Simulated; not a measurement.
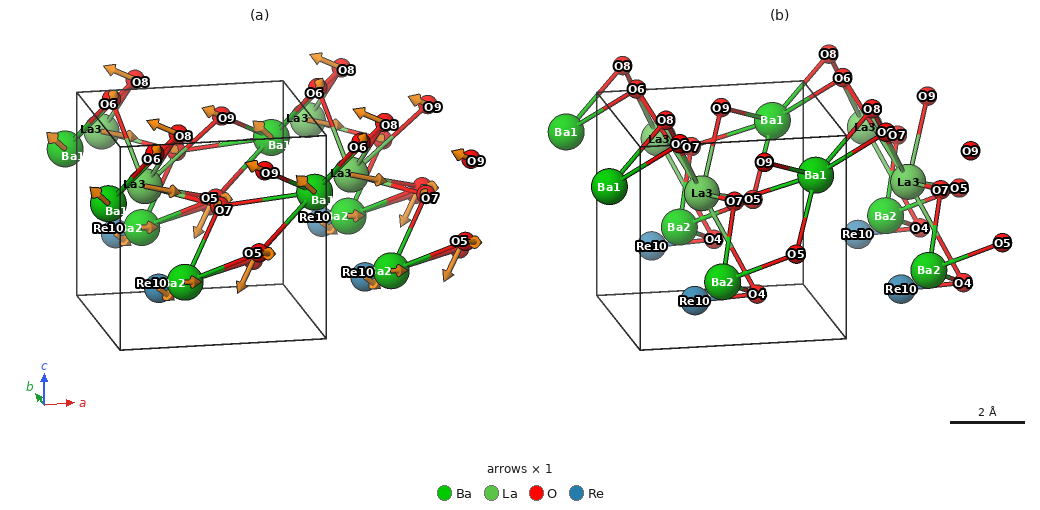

The structure of an amorphous cell of composition Ba₂LaReO₆ (coarse preliminary run) before (left) and after (right) a relaxation, at one scale. The orange arrows give the displacements, at their true length.

A ball-and-stick model of the cell of the calculation, repeated 2 × 2 × 1 with one cell outlined, seen slightly off an axis.

Level of theory: DFT PBEsol, scalar-relativistic, plane waves, PAW. Settings: plane-wave cutoff 420 eV; k-point mesh 1 × 1 × 1; occupations gaussian; smearing width 0.1 eV; no spin polarisation; atoms relaxed in a fixed cell; force threshold 0.3 eV/Å; at most 10 steps.

**Summarise the run.**

The relaxation stopped without meeting its thresholds, so the last structure isn't shown to be converged. It used up its limit of 10 steps. The energy falls by 1658 meV per atom in 9 geometry steps. The largest force component goes from 8 to 1.3 eV/Å. The largest move is that of La3, 1.14 Å roughly along [3 1 −1]. By element the largest moves are La 1.14 Å, O 1.03 Å, Ba 0.86 Å, Re 0.68 Å. The cell stays as it was. Near-neighbour distances that change, for instance: Ba1–La3 3.029 → 4.571 Å, O9–Re10 3.044 → 1.818 Å, Ba1–Ba2 3.051 → 4.234 Å, Ba1–O4 4.095 → 2.970 Å. New near contacts form, among them: Ba1–O4 (another periodic image) (4.09 → 2.97 Å). Near contacts open, among them: Ba1–O4 (3.29 → 4.41 Å). Among the angles between lasting bonds that change: Ba2–O9–La3 92.6° → 142.1°, O5–La3–O7 68.3° → 113.3°, O5–La3–O8 103.4° → 143.0°.

Limits of the set-up: the periodic images lie only 5.8 Å apart, so the values are limited by the cell's size.

Run time: the PBEsol relaxation behind this (10 atoms in its input) lasted 5 s of wall time on 8 threads of Arm Neoverse V2, with a peak memory of 0.41 GiB. Launch command: `dft run input.yaml --threads 8 --pin off --max-ram 14336MiB --backend cpu --events-out ev --progress --plain --runs-dir out`. The host was shared, and the program was a development build.
